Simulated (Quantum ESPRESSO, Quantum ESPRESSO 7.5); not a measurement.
# 2H-WS2, 2 layers, AA' stacking: a series in the field along the normal

Aim: how the results for 2H-WS2, 2 layers, AA' stacking change with the field along the normal.

Main program and level: Quantum ESPRESSO 7.5; plane-wave DFT, PBE, GBRV ultrasoft pseudopotentials (geometry by pw.x at PBE-D3(BJ), GBRV ultrasoft).

### 1. Set-up

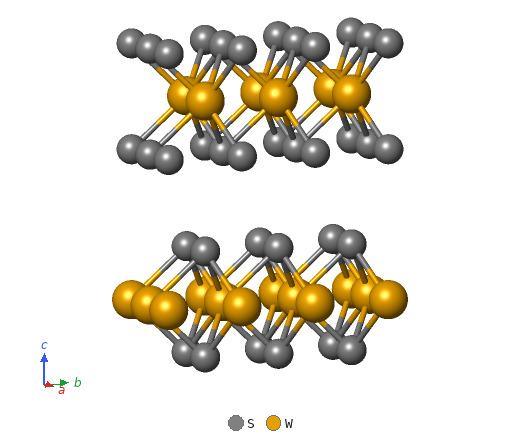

The starting structure, seen from the side, with the c axis up (sulfur grey, tungsten orange). 2×3×1 cells are drawn. Bonds to atoms that aren't drawn are left out. Some periodic images of atoms are drawn too.

The cell holds 6 atoms: 4 S and 2 W. Its edges and angles: a = 3.180 Å, b = 3.180 Å, c = 27.151 Å, α = 90.0°, β = 90.0°, γ = 120.0°. It derives from WS2. Vacuum lies along c.

As a file:

```cif
data_structure
_symmetry_space_group_name_H-M 'P 1'
_symmetry_Int_Tables_number 1
_cell_length_a 3.1800
_cell_length_b 3.1800
_cell_length_c 27.1512
_cell_angle_alpha 90.000
_cell_angle_beta 90.000
_cell_angle_gamma 120.000
_cell_volume 237.78
loop_
_atom_site_label
_atom_site_type_symbol
_atom_site_fract_x
_atom_site_fract_y
_atom_site_fract_z
_atom_site_occupancy
S1 S 0.33333 0.66667 0.31306 1
W2 W 0.00000 0.00000 0.37707 1
S3 S 0.33333 0.66667 0.44107 1
S4 S 0.00000 0.00000 0.55893 1
W5 W 0.33333 0.66667 0.62293 1
S6 S 0.00000 0.00000 0.68694 1
```

Set-up: Cell and atoms are relaxed without a field with a D3(BJ) correction and then held. Sawtooth field with dipole correction, 17 Å of vacuum in the starting cell, Fermi-Dirac smearing of 0.002 Ry; bands along a path at each field.

Members -0.05, 0.1, -0.1, 0.2, -0.2, 0.3 and -0.3 took the same steps and show in the table alone.

### 2. Relaxing cell and ions of the reference

What the set-up leaves free in this member is relaxed.

The input, ref.relax.in:

```
&control
  prefix = 'ref.relax'
  outdir = './out'
  pseudo_dir = './pseudo'
  nstep = 80
  forc_conv_thr = 0.0004
  calculation = 'vc-relax'
  etot_conv_thr = 1e-06
/
&system
  ibrav = 0
  nat = 6
  ntyp = 2
  ecutwfc = 50
  ecutrho = 250
  vdw_corr = 'grimme-d3'
  dftd3_version = 4
  occupations = 'smearing'
  smearing = 'fd'
  degauss = 0.004
/
&electrons
  conv_thr = 1e-09
  mixing_beta = 0.4
  electron_maxstep = 120
  mixing_mode = 'plain'
/
&ions
/
&cell
  cell_dofree = '2Dxy'
  press_conv_thr = 0.3
/
ATOMIC_SPECIES
  S   32.0600  s_pbe_v1.4.uspp.F.UPF
  W   183.8400  w_pbe_v1.2.uspp.F.UPF
CELL_PARAMETERS angstrom
  3.18000000000000 0.00000000000000 0.00000000000000
  -1.59000000000000 2.75396078403451 0.00000000000000
  0.00000000000000 0.00000000000000 27.15124046483792
ATOMIC_POSITIONS crystal
  S   0.333333333300 0.666666666700 0.313061202895
  W   0.000000000000 0.000000000000 0.377066017645
  S   0.333333333300 0.666666666700 0.441070832396
  S   0.000000000000 0.000000000000 0.558929167604
  W   0.333333333300 0.666666666700 0.622933982355
  S   0.000000000000 0.000000000000 0.686938797105
K_POINTS automatic
  12 12 1 0 0 0
```

The run is started by

```bash
$ OMP_NUM_THREADS=1 mpirun -n 4 pw.x -nk 4 -in ref.relax.in > ref.relax.out
```

The log of the run:

```text
Program PWSCF v.7.5 starts
[citation notice left out]

     Parallel version (MPI & OpenMP), running on       4 processor cores
     Number of MPI processes:                 4
     Threads/MPI process:                     1

     MPI processes distributed on     1 nodes
[...]
Current dimensions of program PWSCF are:
     Max number of different atomic species (ntypx) = 10
     Max number of k-points (npk) =  40000
     Max angular momentum in pseudopotentials (lmaxx) =  4
     Message from routine setup:
     using ibrav=0 with symmetry is DISCOURAGED, use correct ibrav instead

     K-points division:     npool     =       4
     Subspace diagonalization in iterative solution of the eigenvalue problem:
     a serial algorithm will be used

     G-vector sticks info
     --------------------
     sticks:   dense  smooth     PW     G-vecs:    dense   smooth      PW
     Sum         625     499    151               106843    76905   12769

     Using Slab Decomposition

     bravais-lattice index     =            0
     lattice parameter (alat)  =       6.0093  a.u.
     unit-cell volume          =    1604.6161 (a.u.)^3
     number of atoms/cell      =            6
     number of atomic types    =            2
     number of electrons       =        52.00
     number of Kohn-Sham states=           31
     kinetic-energy cutoff     =      50.0000  Ry
     charge density cutoff     =     250.0000  Ry
     scf convergence threshold =      1.0E-09
     mixing beta               =       0.4000
     number of iterations used =            8  plain     mixing
     energy convergence thresh.=      1.0E-06
     force convergence thresh. =      4.0E-04
     press convergence thresh. =      3.0E-01
     Exchange-correlation= SLA  PW   PBE  PBE
                           (   1   4   3   4   0   0   0)
     nstep                     =           80

     celldm(1)=   6.009329  celldm(2)=   0.000000  celldm(3)=   0.000000
     celldm(4)=   0.000000  celldm(5)=   0.000000  celldm(6)=   0.000000

     crystal axes: (cart. coord. in units of alat)
               a(1) = (   1.000000   0.000000   0.000000 )
               a(2) = (  -0.500000   0.866025   0.000000 )
               a(3) = (   0.000000   0.000000   8.538126 )

     reciprocal axes: (cart. coord. in units 2 pi/alat)
               b(1) = (  1.000000  0.577350 -0.000000 )
               b(2) = (  0.000000  1.154701  0.000000 )
               b(3) = (  0.000000 -0.000000  0.117122 )

     PseudoPot. # 1 for S  read from file:
     ./pseudo/s_pbe_v1.4.uspp.F.UPF
     Pseudo is Ultrasoft + core correction, Zval =  6.0
     Generated by new atomic code, or converted to UPF format
     Using radial grid of  907 points,  6 beta functions with:
                l(1) =   0
                l(2) =   0
                l(3) =   1
                l(4) =   1
                l(5) =   2
                l(6) =   2
     Q(r) pseudized with  8 coefficients,  rinner =    1.300   1.300   1.300
                                                       1.300   1.300

     PseudoPot. # 2 for W  read from file:
     ./pseudo/w_pbe_v1.2.uspp.F.UPF
     Pseudo is Ultrasoft + core correction, Zval = 14.0
     Generated by new atomic code, or converted to UPF format
     Using radial grid of  923 points,  8 beta functions with:
                l(1) =   0
                l(2) =   0
                l(3) =   0
                l(4) =   1
                l(5) =   1
                l(6) =   2
                l(7) =   2
                l(8) =   3
     Q(r) pseudized with  6 coefficients,  rinner =    1.350   1.350   1.350
                                                       1.350   1.350   1.350
                                                       1.350

     atomic species   valence    mass     pseudopotential
     S                 6.00    32.06000     S ( 1.00)
     W                14.00   183.84000     W ( 1.00)

     12 Sym. Ops., with inversion, found ( 6 have fractional translation)

   Cartesian axes

     site n.     atom                  positions (alat units)
         1        S      tau(   1) = (  -0.0000000   0.5773503   2.6729560  )
         2        W      tau(   2) = (   0.0000000   0.0000000   3.2194371  )
         3        S      tau(   3) = (  -0.0000000   0.5773503   3.7659183  )
         4        S      tau(   4) = (   0.0000000   0.0000000   4.7722076  )
         5        W      tau(   5) = (  -0.0000000   0.5773503   5.3186888  )
         6        S      tau(   6) = (   0.0000000   0.0000000   5.8651700  )

     --------------------------------------------
     DFT-D3 Dispersion Correction (3-body terms):
     --------------------------------------------
       Reference C6 values for interpolation:

         atom   Coordination number   C6
         S          0.000           268.01
         S          0.995           261.99
         S          1.990           251.62
         W          0.000          1628.72
         W          1.929          1086.81
         W         10.915           796.19

       Values used:

         atom   Coordination number  R0_AB[au]  C6      C8
         S          3.493            3.128    251.62  12327.25
         W          9.581            3.766    796.19 128250.55
         S          3.546            3.128    251.62  12327.25
         S          3.546            3.128    251.62  12327.25
         W          9.581            3.766    796.19 128250.55
         S          3.493            3.128    251.62  12327.25

         Molecular C6 ( Ry / a.u.^6 ) =     14354.95

     number of k points=    19  Fermi-Dirac smearing, width (Ry)=  0.0040
                       cart. coord. in units 2pi/alat
        k(    1) = (   0.0000000   0.0000000   0.0000000), wk =   0.0138889
        k(    2) = (   0.0000000   0.0962250   0.0000000), wk =   0.0833333
        k(    3) = (   0.0000000   0.1924501   0.0000000), wk =   0.0833333
        k(    4) = (   0.0000000   0.2886751   0.0000000), wk =   0.0833333
        k(    5) = (   0.0000000   0.3849002   0.0000000), wk =   0.0833333
        k(    6) = (   0.0000000   0.4811252   0.0000000), wk =   0.0833333
        k(    7) = (   0.0000000  -0.5773503   0.0000000), wk =   0.0416667
        k(    8) = (   0.0833333   0.1443376   0.0000000), wk =   0.0833333
        k(    9) = (   0.0833333   0.2405626   0.0000000), wk =   0.1666667
        k(   10) = (   0.0833333   0.3367877   0.0000000), wk =   0.1666667
[...]
k(   19) = (   0.3333333   0.5773503   0.0000000), wk =   0.0277778

     Dense  grid:   106843 G-vectors     FFT dimensions: (  36,  36, 270)

[...]
ewald contribution        =    1221.44410465 Ry
     DFT-D3 Dispersion         =      -0.15029891 Ry

     convergence has been achieved in  15 iterations

     negative rho (up, down):  1.380E-01 0.000E+00

     Forces acting on atoms (cartesian axes, Ry/au):

     atom    1 type  1   force =     0.00000000   -0.00000000    0.02765045
     atom    2 type  2   force =     0.00000000    0.00000000    0.00142814
     atom    3 type  1   force =     0.00000000    0.00000000   -0.02499759
     atom    4 type  1   force =     0.00000000    0.00000000    0.02499759
     atom    5 type  2   force =     0.00000000    0.00000000   -0.00142814
     atom    6 type  1   force =    -0.00000000   -0.00000000   -0.02765045

     Total force =     0.052754     Total SCF correction =     0.000046

     Computing stress (Cartesian axis) and pressure

     negative rho (up, down):  1.380E-01 0.000E+00
          total   stress  (Ry/bohr**3)                   (kbar)     P=      -11.81
   0.00000265  -0.00000000   0.00000000            0.39       -0.00        0.00
  -0.00000000   0.00000265   0.00000000           -0.00        0.39        0.00
   0.00000000   0.00000000  -0.00024607            0.00        0.00      -36.20

     Energy error            =      2.4E-02 Ry
     Gradient error          =      2.8E-02 Ry/Bohr
     Cell gradient error     =      3.9E-01 kbar

     number of scf cycles    =   3
     number of bfgs steps    =   2

     enthalpy           old  =    -415.1591487552 Ry
     enthalpy           new  =    -415.1829489878 Ry

     CASE: enthalpy          _new < enthalpy          _old

     new trust radius        =       0.0658513260 bohr
     new conv_thr            =       0.0000000007 Ry

     new unit-cell volume =   1552.30597 a.u.^3 (   230.02801 Ang^3 )
     density =      3.57997 g/cm^3

CELL_PARAMETERS (angstrom)
   3.127736871   0.000000000   0.000000000
  -1.563868436   2.708699587   0.000000000
   0.000000000   0.000000000  27.151240465

ATOMIC_POSITIONS (crystal)
S                0.3333333333        0.6666666667        0.3185848456
W                0.0000000000        0.0000000000        0.3771744166
S                0.3333333333        0.6666666667        0.4357597260
S                0.0000000000        0.0000000000        0.5642402740
W                0.3333333333        0.6666666667        0.6228255834
S               -0.0000000000       -0.0000000000        0.6814151544

[...]
NEW-OLD atomic charge density approx. for the potential
     New effective cutoffs (rho, wfc):  258.39   51.68

     Check: negative core charge=   -0.000001

     negative rho (up, down):  1.375E-01 0.000E+00

     total cpu time spent up to now is      206.6 secs

     per-process dynamical memory:   138.1 Mb

[...]
!    total energy              =    -415.18618055 Ry
[...]
Total force =     0.003457     Total SCF correction =     0.000050
[...]
number of bfgs steps    =   3
[...]
new trust radius        =       0.0162577456 bohr
[...]
!    total energy              =    -415.18669412 Ry
[...]
Total force =     0.004157     Total SCF correction =     0.000002
[...]
number of bfgs steps    =   4
[...]
new trust radius        =       0.0178835201 bohr
[...]
!    total energy              =    -415.18712655 Ry
[...]
Total force =     0.003837     Total SCF correction =     0.000023
[...]
number of bfgs steps    =   5
[...]
new trust radius        =       0.0268252802 bohr
[...]
!    total energy              =    -415.19012519 Ry
[...]
Total force =     0.000499     Total SCF correction =     0.000007
[...]
number of bfgs steps    =  19
[...]
new trust radius        =       0.0063170554 bohr
[...]
iteration # 11     ecut=    50.00 Ry     beta= 0.40
[...]
negative rho (up, down):  1.412E-01 0.000E+00

[...]
End of self-consistent calculation

          k = 0.0000 0.0000 0.0000 (  9571 PWs)   bands (ev):

   -72.1490 -72.1490 -36.3971 -36.3970 -36.2329 -36.2329 -36.2328 -36.2328
   -13.0056 -12.8800 -11.4167 -11.1908  -4.8263  -4.2737  -0.9708  -0.9708
    -0.9627  -0.9627  -0.8162   0.2582   0.2582   0.2787   0.2873   0.2873
     1.6059   2.2949   4.7647   4.7647   4.7778   4.7778   4.8770

          k =-0.0000 0.0965 0.0000 (  9589 PWs)   bands (ev):

   -72.1479 -72.1479 -36.3928 -36.3928 -36.2565 -36.2565 -36.2384 -36.2383
   -12.8899 -12.7643 -11.3699 -11.1509  -4.6891  -4.1366  -1.2751  -1.2616
    -1.0561  -0.8593  -0.8477  -0.3604   0.0747   0.1064   0.3446   0.6655
     1.5817   2.1317   4.6464   4.6729   4.6756   4.7461   4.7526

          k =-0.0000 0.1930 0.0000 (  9578 PWs)   bands (ev):

   -72.1447 -72.1447 -36.3812 -36.3812 -36.3205 -36.3205 -36.2533 -36.2533
   -12.5600 -12.4352 -11.2365 -11.0379  -4.3173  -3.7719  -1.9848  -1.9503
    -1.5650  -1.0903  -0.5547  -0.5311  -0.3499  -0.3155   0.2813   0.6791
     1.4095   1.6295   4.1471   4.4343   4.5286   4.6546   4.6635

          k =-0.0000 0.2895 0.0000 (  9548 PWs)   bands (ev):

   -72.1403 -72.1403 -36.4067 -36.4067 -36.3652 -36.3652 -36.2735 -36.2735
   -12.0676 -11.9474 -11.0389 -10.8733  -3.9035  -3.4578  -2.7178  -2.5670
    -2.1503  -1.8425  -0.8263  -0.7840  -0.1369  -0.0985   0.0220   0.3939
     0.9583   1.0328   4.0162   4.3694   4.4435   4.4881   4.9707

          k =-0.0000 0.3860 0.0000 (  9592 PWs)   bands (ev):

   -72.1359 -72.1359 -36.4919 -36.4918 -36.3493 -36.3492 -36.2938 -36.2938
   -11.5054 -11.3984 -10.8178 -10.6959  -4.0407  -3.8515  -3.0011  -2.6875
    -2.6191  -2.3600  -1.2200  -1.1754  -0.2360   0.0605   0.2463   0.3135
     0.5876   0.7355   4.3063   4.4138   4.5008   4.6687   5.3926

          k =-0.0000 0.4825 0.0000 (  9602 PWs)   bands (ev):

   -72.1327 -72.1327 -36.5534 -36.5534 -36.3375 -36.3375 -36.3085 -36.3085
   -11.0227 -10.9405 -10.6334 -10.5605  -4.5228  -4.3705  -3.2844  -3.1095
    -2.7036  -2.3603  -1.4745  -1.4284  -0.3590  -0.1648   0.4861   0.5815
     0.6871   0.8427   4.6287   4.6735   4.8019   5.0128   5.6668

[...]
the Fermi energy is     2.9366 ev

!    total energy              =    -415.19020200 Ry
     estimated scf accuracy    <          7.7E-12 Ry
     smearing contrib. (-TS)   =      -0.00000002 Ry
     internal energy E=F+TS    =    -415.19020198 Ry

     The total energy is F=E-TS. E is the sum of the following terms:
     one-electron contribution =   -3295.99537255 Ry
     hartree contribution      =    1652.07454872 Ry
     xc contribution           =    -116.42155830 Ry
     ewald contribution        =    1345.30628847 Ry
     DFT-D3 Dispersion         =      -0.15410833 Ry

     convergence has been achieved in  11 iterations

     negative rho (up, down):  1.412E-01 0.000E+00

     Forces acting on atoms (cartesian axes, Ry/au):

     atom    1 type  1   force =     0.00000000   -0.00000000   -0.00028825
     atom    2 type  2   force =     0.00000000    0.00000000    0.00019424
     atom    3 type  1   force =     0.00000000    0.00000000    0.00039211
     atom    4 type  1   force =     0.00000000    0.00000000   -0.00039211
     atom    5 type  2   force =     0.00000000    0.00000000   -0.00019424
     atom    6 type  1   force =    -0.00000000    0.00000000    0.00028825

     Total force =     0.000741     Total SCF correction =     0.000021

     Computing stress (Cartesian axis) and pressure

     negative rho (up, down):  1.412E-01 0.000E+00
          total   stress  (Ry/bohr**3)                   (kbar)     P=       -3.79
  -0.00003584   0.00000000  -0.00000000           -5.27        0.00       -0.00
   0.00000000  -0.00003584  -0.00000000            0.00       -5.27
```

Run time: 26 min. Hardware: 4 MPI ranks of Arm Neoverse V1, shared host; peak memory 1.3 GiB; 1.7 h of CPU time.

The steps of the relaxation (22 of 26):

| step | energy less that of the first step (eV) | largest force (eV/Å) | volume (Å³) |
| --- | --- | --- | --- |
| 1 | 0.0000 | 2.6636 | 237.78 |
| 2 | -0.5694 | 1.8164 | 233.99 |
| 3 | -0.8933 | 0.7109 | 230.70 |
| 5 | -0.9442 | 0.0660 | 230.98 |
| 6 | -0.9501 | 0.0579 | 232.03 |
| 7 | -0.9551 | 0.0417 | 233.60 |
| 8 | -0.9561 | 0.0392 | 234.50 |
| 9 | -0.9563 | 0.0398 | 234.62 |
| 11 | -0.9569 | 0.0405 | 234.77 |
| 12 | -0.9576 | 0.0408 | 234.86 |
| 13 | -0.9586 | 0.0411 | 234.96 |
| 14 | -0.9600 | 0.0415 | 235.09 |
| 15 | -0.9623 | 0.0417 | 235.25 |
| 16 | -0.9655 | 0.0417 | 235.45 |
| 18 | -0.9770 | 0.0377 | 236.03 |
| 19 | -0.9851 | 0.0269 | 236.42 |
| 20 | -0.9909 | 0.0084 | 236.77 |
| 21 | -0.9919 | 0.0101 | 236.47 |
| 22 | -0.9932 | 0.0125 | 236.06 |
| 24 | -0.9952 | 0.0007 | 234.60 |
| 25 | -0.9952 | 0.0001 | 234.61 |
| 26 | -0.9936 | 0.0001 | 234.61 |

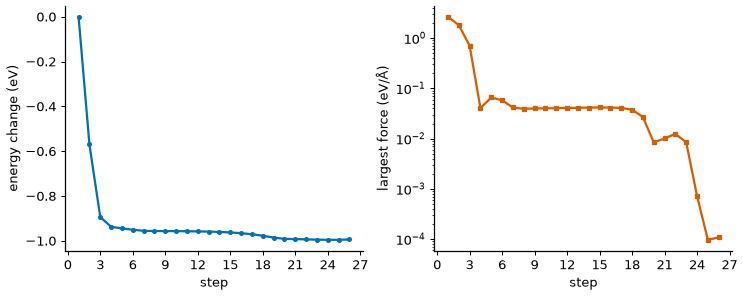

Energy and largest force along the relaxation.

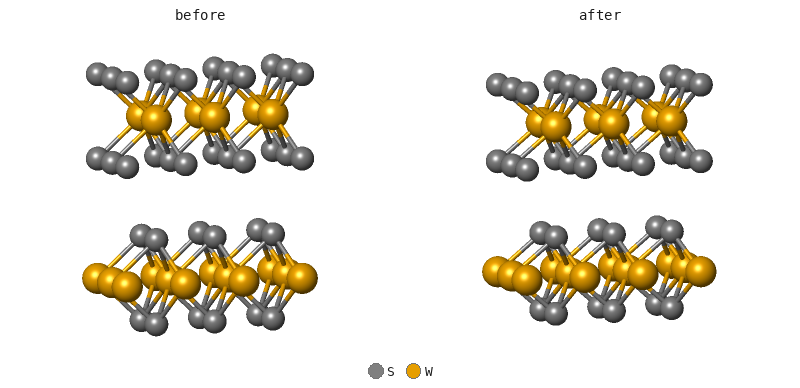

Before and after, at one scale. Bonds to atoms that aren't drawn are left out.

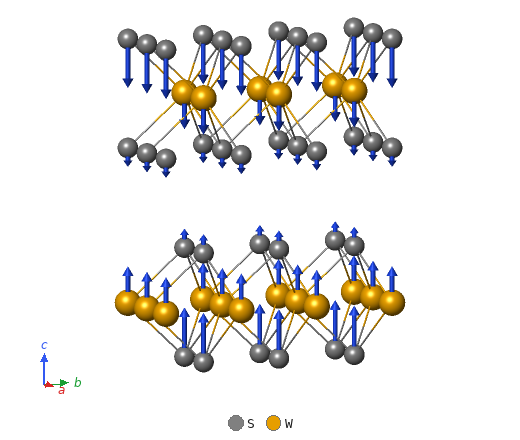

Displacements in the relaxation, exaggerated, measured against the changing cell; the longest in the cell stands for 0.43 Å. Bonds to atoms that aren't drawn are left out. 2×3×1 cells are drawn. Some periodic images of atoms are drawn too.

| cell as run | before | after | change |
| --- | --- | --- | --- |
| a (Å) | 3.180 | 3.159 | -0.7 % |
| b (Å) | 3.180 | 3.159 | -0.7 % |

The atoms that moved most (Å, along periodic axes as changes of fractional coordinates times the final cell, across vacuum about the mean position):

| atom | dx | dy | dz | length |
| --- | --- | --- | --- | --- |
| S1 | 0.000 | 0.000 | 0.434 | 0.434 |
| S6 | 0.000 | 0.000 | -0.434 | 0.434 |
| W2 | 0.000 | 0.000 | 0.274 | 0.274 |
| W5 | 0.000 | 0.000 | -0.274 | 0.274 |
| S4 | 0.000 | 0.000 | -0.112 | 0.112 |
| S3 | 0.000 | 0.000 | 0.112 | 0.112 |

Final coordinates:

```cif
data_structure
_symmetry_space_group_name_H-M 'P 1'
_symmetry_Int_Tables_number 1
_cell_length_a 3.1587
_cell_length_b 3.1587
_cell_length_c 27.1512
_cell_angle_alpha 90.000
_cell_angle_beta 90.000
_cell_angle_gamma 120.000
_cell_volume 234.61
loop_
_atom_site_label
_atom_site_type_symbol
_atom_site_fract_x
_atom_site_fract_y
_atom_site_fract_z
_atom_site_occupancy
S1 S 0.33333 0.66667 0.32905 1
W2 W 0.00000 0.00000 0.38715 1
S3 S 0.33333 0.66667 0.44519 1
S4 S 0.00000 0.00000 0.55481 1
W5 W 0.33333 0.66667 0.61285 1
S6 S 0.00000 0.00000 0.67095 1
```

 The last row is no step: it is a fresh SCF in the final cell with a new plane-wave basis, +2 meV from the row before.

This step gave:

```
free energy  : -5648.9522 eV
Fermi energy : 2.981 eV
```

(Continued in part 2 of 4.)

[Logs are printed without paths, hosts, clocks, repeated set-up lines and the standing remarks that a program may print on its own settings, such as how far it seeks lower states.]

[Hosts, paths, dates, database ids (printed as entryN), source tags and the programs' standing remarks are cut or masked in the printed files.]

[Maps of the electrostatic potential energy from the unnamed code leave out the sawtooth potential of an applied field or a dipole correction, so their vacuum need not be flat; planar profiles and work functions include it.]
